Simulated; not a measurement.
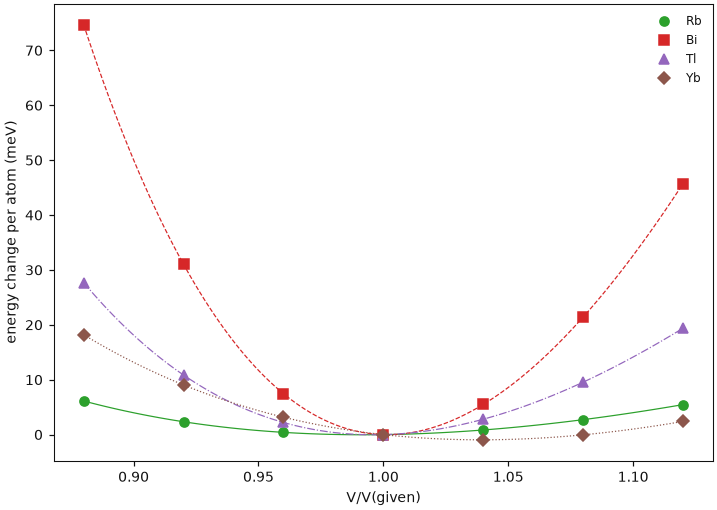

The figure shows the energy change per atom against V/V(given), with one curve for each element, for Bi, Rb, Tl and Yb (all in space group Fd-3m (No. 227)).

How it was computed, with an electronic-structure code: plane-wave DFT, scalar-relativistic PAW made under PBE with cores redone for the functional, no dispersion; the given relaxed cell is scaled uniformly, energy at zero smearing counts from the unscaled cell, pressure at the given Fermi-Dirac smearing is positive in compression. Level: BLYP, no spin polarisation.

```json
{"setting": "wave cutoff", "value": "420 eV"}
{"setting": "smearing width", "value": "0.1 eV"}
```

Settings that differ: Rb: k mesh 6×6×6; Bi: k mesh 8×8×8; Tl: k mesh 8×8×8; Yb: k mesh 7×7×7; V(given) differs: Rb 168.11 Å³/atom, Bi 51.53 Å³/atom, Tl 50.76 Å³/atom, Yb 98.68 Å³/atom.

Tabulate the plotted points.

Rb:
| V/V(given) | energy change per atom (meV) |
| --- | --- |
| 0.88 | 6.13 |
| 0.92 | 2.35 |
| 0.96 | 0.41 |
| 1.00 | 0.00 |
| 1.04 | 0.85 |
| 1.08 | 2.73 |
| 1.12 | 5.47 |

Bi:
| V/V(given) | energy change per atom (meV) |
| --- | --- |
| 0.88 | 74.68 |
| 0.92 | 31.04 |
| 0.96 | 7.46 |
| 1.00 | 0.00 |
| 1.04 | 5.51 |
| 1.08 | 21.44 |
| 1.12 | 45.74 |

Tl:
| V/V(given) | energy change per atom (meV) |
| --- | --- |
| 0.88 | 27.71 |
| 0.92 | 10.85 |
| 0.96 | 2.22 |
| 1.00 | 0.00 |
| 1.04 | 2.81 |
| 1.08 | 9.56 |
| 1.12 | 19.40 |

Yb:
| V/V(given) | energy change per atom (meV) |
| --- | --- |
| 0.88 | 18.20 |
| 0.92 | 9.07 |
| 0.96 | 3.16 |
| 1.00 | 0.00 |
| 1.04 | −0.93 |
| 1.08 | −0.04 |
| 1.12 | 2.41 |

Cost: 28 timed runs behind this (BLYP equation of state; inputs of 2 atoms) took 1.1 to 4 s of wall time each (median 2.2 s), on 2 threads of Arm Neoverse V1 or Arm Neoverse V2 (where recorded). Some hosts were shared, and the program was a development build.
